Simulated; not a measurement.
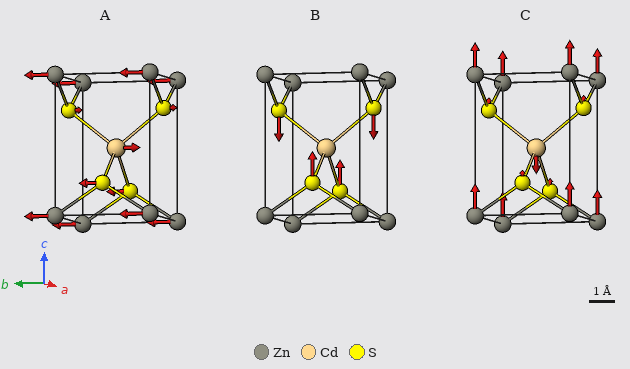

Modes of crystalline ZnCdS₂ (a generated structure), space group P-4m2 (No. 115), at the zone centre (one member of each degenerate set). The red arrows are the displacements of the atoms (eigenvector over the root of the mass), of arbitrary overall length and sign. Style: ball-and-stick. Shown: the cell of the calculation, from a free direction.

All numbers below come from DFT PBE, scalar-relativistic, plane waves, PAW.

Frequencies are those without the non-analytic (LO–TO) term.

> Give the symmetry species and the selection rules of each.

A is E, infrared- and Raman-active by symmetry (69 cm⁻¹). B is A₁, Raman-active by symmetry (291 cm⁻¹). C is B₂, infrared- and Raman-active by symmetry (172 cm⁻¹).

Cost: the PBE phonon run behind this took 11 min (wall time) on one thread of Intel Xeon Platinum 8488C (Sapphire Rapids), with a peak memory of 2 GiB. The host was shared with other jobs. The program was a development build.
